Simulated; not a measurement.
ZrS2

Input file:

```
crystal:
  lattice:
    - [-2.537885097, 2.537885097, 5.4944268549]
    - [2.537885097, -2.537885097, 5.4944268549]
    - [2.537885097, 2.537885097, -5.4944268549]
  atoms:
    - { symbol: Zr, position: [0.75, 0.25, 0.5] }
    - { symbol: Zr, position: [0.0, 0.0, 0.0] }
    - { symbol: S, position: [0.5190021941, 0.0190021941, 0.5] }
    - { symbol: S, position: [0.7690021941, 0.7690021941, 0.0] }
    - { symbol: S, position: [0.2309978059, 0.2309978059, 0.0] }
    - { symbol: S, position: [0.9809978059, 0.4809978059, 0.5] }
kpoints:
  mp_grid: { grid: [8, 8, 8] }
  band_path:
    path:
      - [0.0, 0.0, 0.0]
      - [0.0, 0.0, 0.5]
      - [0.25, 0.25, 0.25]
      - [0.0, 0.5, 0.0]
      - [0.5, 0.5, -0.5]
      - [0.3033382948, 0.6966617052, -0.3033382948]
      - [-0.3033382948, 0.3033382948, 0.3033382948]
      - [-0.1066765896, 0.1066765896, 0.5]
      - [0.5, 0.5, -0.1066765896]
    npoints: 1
hamiltonian:
  xc: r2scan
  dispersion: rvv10
scf:
  occupations: { method: fermi_dirac, width: 0.03 }
  n_extra_bands: 5
output:
  forces: true
  stress: true
  eigenvalues: true
  write_density: true
  write_potential: true
  elf: true
  volumetric_format: npy
```

Run with:

```sh
dft run input.yaml --threads 2 --pin off --max-ram 2211MiB --backend cpu --events-out ev --progress --plain --runs-dir out
```

Below, planes, directions and counts refer to the conventional cell (a = 5.08 Å, b = 5.08 Å, c = 10.99 Å, α = 90.00°, β = 90.00°, γ = 90.00°).

Space group I4₁/amd; started from the anatase prototype, which need not be the ambient phase.

The calculation used DFT, r2SCAN+rVV10, plane waves, PAW.

The density is the valence pseudo-density of a PAW calculation; it isn't the true density close to the nuclei.

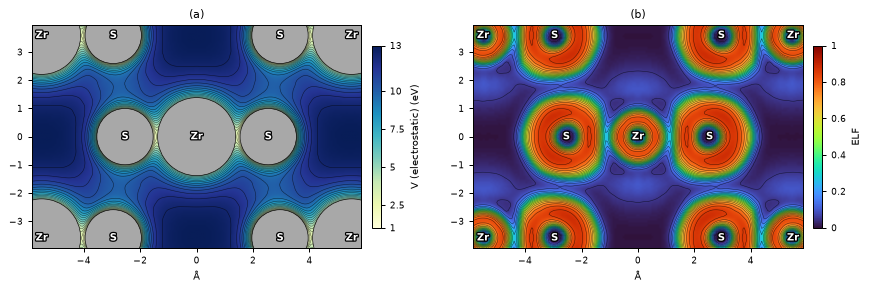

Figure 1. (a) electrostatic potential energy of an electron; (b) electron localisation function on the (110) plane of the conventional cell. Grey discs cover the atomic cores in the potential map.

What do the fields say about this system?

Answer. The section cuts through Zr and S sites. Zr–S (2.54 Å): the ELF peaks at about 0.85 in the valence shell of S, 0.8 Å from its nucleus, and is about 0.40 at the midpoint. The features right at Zr lie inside the PAW spheres, where the map follows smoothed inner orbitals and isn't to be read closely. Outside the cores the potential energy rises away from the atoms and is highest about 2.5 Å from the nearest atoms; its zero is arbitrary.

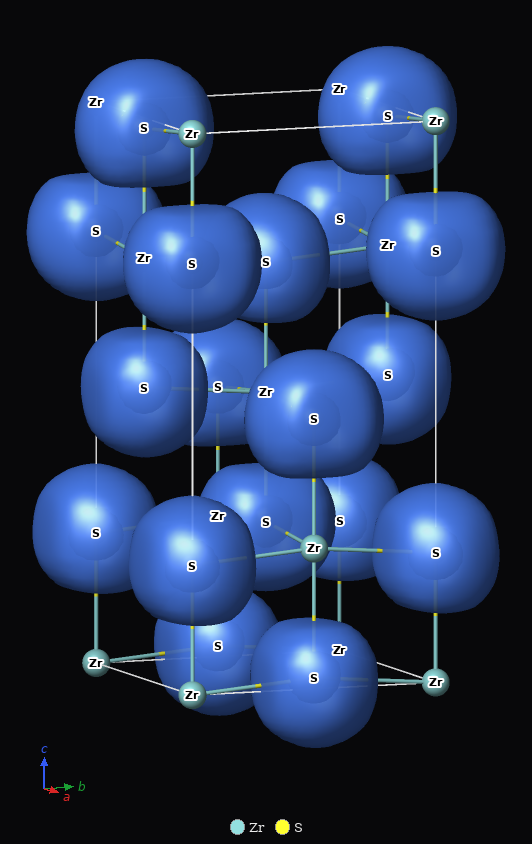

Figure 2. Isosurface of the electron localisation function at 0.65 (blue), seen at an oblique angle. Core shells and regions of very low density are left out. Sticks mark near contacts.

Where are the electrons localised?

Answer. The ELF exceeds this value in eight regions wrapped around S (the valence shell of each), counted in one cell of 12 atoms. Regions shared between cells count once.

Metal or insulator at this level of theory?

Answer. It is gapped, with a Kohn–Sham gap of 0.56 eV at the computed k-points, an upper bound to the gap of this method.

Timing: the r2SCAN+rVV10 single point behind this (6 atoms in its input) needed 61 s (wall time) on 2 threads of Arm Neoverse N1, with a peak memory of 1.3 GiB. The host was shared with other jobs. The program was a development build.
